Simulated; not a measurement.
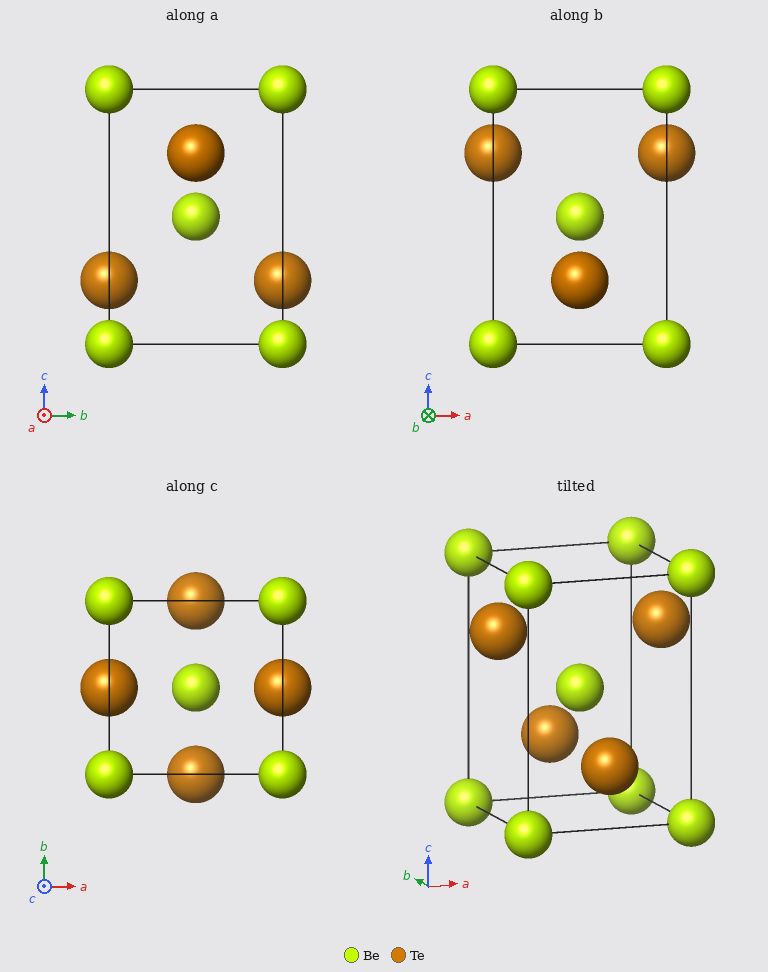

View along the a axis, along the b axis, along the c axis and slightly off an axis, drawn as a spheres-only model. Lines trace the edges of the conventional unit cell.

Lattice parameters: a = 3.9143 Å, b = 3.9143 Å, c = 5.7472 Å, α = 90.000°, β = 90.000°, γ = 90.000°.

**Set out the cell and atoms as a CIF with its space group and independent sites.**

```cif
data_structure
_symmetry_space_group_name_H-M 'I -4 m 2'
_symmetry_Int_Tables_number 119
_cell_length_a 3.9143
_cell_length_b 3.9143
_cell_length_c 5.7472
_cell_angle_alpha 90.000
_cell_angle_beta 90.000
_cell_angle_gamma 90.000
_cell_volume 88.06
loop_
_atom_site_label
_atom_site_type_symbol
_atom_site_symmetry_multiplicity
_atom_site_Wyckoff_symbol
_atom_site_fract_x
_atom_site_fract_y
_atom_site_fract_z
_atom_site_occupancy
Be1 Be 2 a 0.0000 0.0000 0.0000 1
Te1 Te 2 d 0.5000 0.0000 0.2500 1
```

The structure was taken from a structure type filled with these elements by a generator (whether the compound takes this form wasn't checked). The cell was then strained or its atoms displaced on purpose. It was run through an electronic-structure code as a DFT input.

Cost: the PBE single point behind this (2 atoms in its input) took 1.4 s of wall time on 4 threads of Arm Neoverse V1. Launch command: `dft run input.yaml --threads 4 --pin off --max-ram 3686MiB --backend cpu --events-out ev --progress --plain --runs-dir out`. The host was shared, so the time is rough. The program was a development build.
